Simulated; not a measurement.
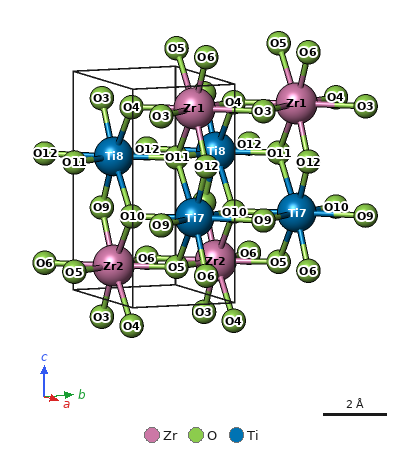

Starting structure of solid ZrTiO₄ (built on the tetragonal host type). The picture is a ball-and-stick view of the cell of the calculation, repeated 1 × 2 × 1 with one cell outlined, seen slightly off an axis.

Level of theory: DFT, PBE, plane waves, PAW.

The input:
```yaml
crystal:
  lattice:
    - [5.11827785, 0.0, 0.0]
    - [0.0, 3.52652865, 0.0]
    - [0.0, 0.0, 7.0530573]
  atoms:
    - { symbol: Zr, position: [0.75, 0.75, 0.875] }
    - { symbol: Zr, position: [0.25, 0.25, 0.125] }
    - { symbol: O, position: [0.05177491, 0.25, 0.875] }
    - { symbol: O, position: [0.55177491, 0.25, 0.875] }
    - { symbol: O, position: [0.44822509, 0.75, 0.125] }
    - { symbol: O, position: [0.94822509, 0.75, 0.125] }
    - { symbol: Ti, position: [0.75, 0.75, 0.375] }
    - { symbol: Ti, position: [0.25, 0.25, 0.625] }
    - { symbol: O, position: [0.05177491, 0.25, 0.375] }
    - { symbol: O, position: [0.55177491, 0.25, 0.375] }
    - { symbol: O, position: [0.44822509, 0.75, 0.625] }
    - { symbol: O, position: [0.94822509, 0.75, 0.625] }
kpoints:
  mp_grid: { grid: [4, 6, 4] }
hamiltonian:
  xc: pbe
scf:
  occupations: { method: fermi_dirac, width: 0.02 }
relax:
  f_tol: 0.005
  cell: {}
output:
  write_density: true
  write_potential: true
  elf: true
  volumetric_format: npy
```

### Predict the outcome.

Over 37 accepted moves (44 points after the start) the energy falls by 1.297 eV per cell of the calculation. Largest force component: 1.8 eV/Å at the start, 0.0027 eV/Å at the end. The pressure goes from 0.11 to −0.02 GPa. The line search rejected the trial steps at points 20, 28, 32 of the run, counted from 0. The SCF was repeated 4 times at an unchanged geometry on a basis and grid sized afresh for the cell, which shifted the energy by 0.118 eV per cell of the calculation at most. The largest moves relative to the cell, 0.41 Å, are those of O10 and O11. O11 goes along [−3 0 1]. Largest moves by element: O 0.41 Å, Ti 0.36 Å, Zr 0.33 Å. The drawn cell changes as follows: a 5.118 → 5.372 Å (+5.0 %), b 3.527 → 3.466 Å (−1.7 %), c 7.053 → 7.400 Å (+4.9 %), β 90.0° → 103.0°; the volume changes by +5.5 %. Among the contacts that change: Ti7–O11 2.344 → 3.446 Å, Zr1–O5 2.344 → 3.125 Å, O4–Ti8 2.344 → 2.059 Å, Zr1–Ti8 3.573 → 3.319 Å. Near contacts open: Ti7–O11 (2.34 → 3.45 Å), Ti8–O10 (2.34 → 3.45 Å), Zr1–O5 (2.34 → 3.13 Å), Zr2–O4 (2.34 → 3.13 Å). Bond angles that change, for instance: Zr1–O12–Ti7 120.2° → 137.3°, Zr2–O3–Ti8 120.2° → 127.6°, Ti8–O12–Ti8 97.6° → 91.7°. The space group stays P2_1/m (No. 11).

The structure at the end:

```
CELL_PARAMETERS angstrom
5.33817 0.00000 -0.60588
0.00000 3.46559 0.00000
-0.83491 0.00000 7.35238
ATOMIC_POSITIONS crystal
Zr 0.75297 0.75000 0.83127
Zr 0.24703 0.25000 0.16873
O 0.06171 0.25000 0.87365
O 0.56300 0.25000 0.86186
O 0.43700 0.75000 0.13814
O 0.93829 0.75000 0.12635
Ti 0.77597 0.75000 0.33427
Ti 0.22403 0.25000 0.66573
O 0.09686 0.25000 0.39795
O 0.61802 0.25000 0.35686
O 0.38198 0.75000 0.64314
O 0.90314 0.75000 0.60205
```

After the run, drawn alike:

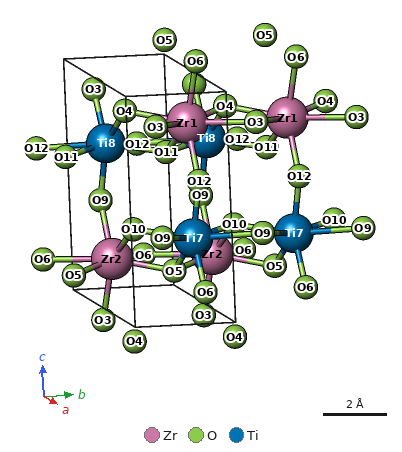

The PBE relaxation behind this (12 atoms in its input) took 3 min on one NVIDIA H100 GPU, with 2 threads of AMD EPYC 7R13 (Zen 3). The machine was shared, so the time is rough. The program was a development build.
